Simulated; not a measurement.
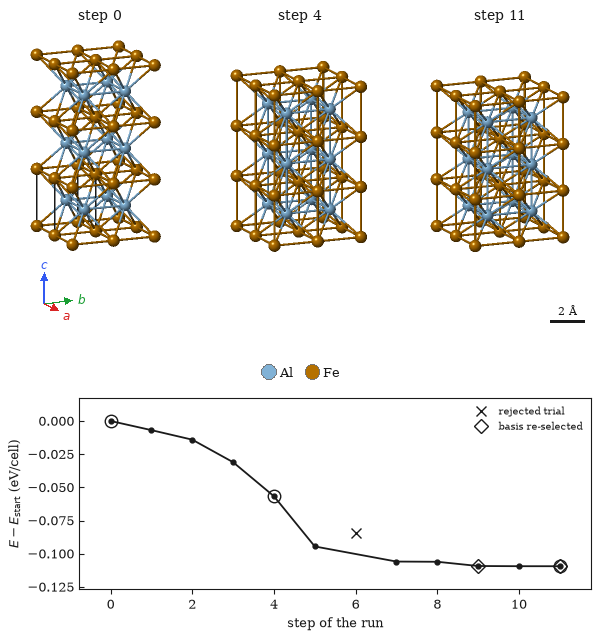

Frames of a relaxation of crystalline AlFe (built on the CuAu (L1_0)_123 type), marked on the history of the run. The picture is a ball-and-stick view of the cell of the calculation, repeated 2 × 2 × 3 with one cell outlined, seen slightly off an axis.

Case: CuAu (L1_0) type (P4/mmm, No. 123).

Level of theory: DFT PBE, scalar-relativistic, plane waves, PAW.

Input file:
```yaml
crystal:
  lattice:
    - [2.6802072392, 0.0, 0.0]
    - [0.0, 2.6802072392, 0.0]
    - [0.0, 0.0, 3.5129859171]
  atoms:
    - { symbol: Al, position: [0.5, 0.5, 0.5] }
    - { symbol: Fe, position: [0.0, 0.0, 0.0], spin: 1.69 }
basis:
  ecutwfc: 420
kpoints:
  mp_grid: { grid: [20, 20, 16] }
hamiltonian:
  xc: pbe
scf:
  occupations: { method: gaussian, width: 0.1 }
output:
  forces: true
  stress: true
  eigenvalues: true
  populations: true
magnetization:
  spin_polarized: true
relax:
  adjacent_minimum: "off"
  f_tol: 0.01
  max_steps: 80
  cell: { stress_tol: 0.05 }
```

Run as
```bash
dft run input.yaml --threads 1 --pin off --max-ram 2560MiB --backend cpu --events-out ev --progress --plain --runs-dir out
```

What happens along the run?

Answer. The energy falls by 0.109 eV per cell of the calculation in 8 accepted moves (11 points after the start). All forces vanish by symmetry, so only the cell relaxes. The pressure goes from −1.54 to 0.02 GPa. The line search rejected the trial step at point 6 of the run, counted from 0. At 2 points the geometry stayed and the basis and grid were re-selected for the new cell (energy shift of 3.2 meV per cell of the calculation at most each time). The atoms keep their places relative to the cell (all moves are under 0.005 Å). Cell: a = b 2.680 → 2.875 Å (+7.3 %), c 3.513 → 2.873 Å (−18.2 %). Volume −5.9 %. Among the contacts that change: Fe2–Fe2 3.513 → 2.873 Å, Al1–Al1 3.513 → 2.873 Å, Fe2–Fe2 (another image) 2.680 → 2.875 Å, Al1–Al1 (another image) 2.680 → 2.875 Å. The space group (tolerance 0.01 Å) goes from P4/mmm (No. 123) to Pm-3m (No. 221). Energy changes below include the shifts from bases selected anew. From step 0 to 4: volume −2.6 %, energy −56.7 meV per cell of the calculation. From step 4 to 11: volume −3.4 %, energy −52.7 meV per cell of the calculation.

The PBE cell relaxation behind this (2 atoms in its input) took 3.7 min on one thread of Intel Xeon 6975P-C (Granite Rapids), with a peak memory of 0.69 GiB. The host was shared, and the program was a development build.
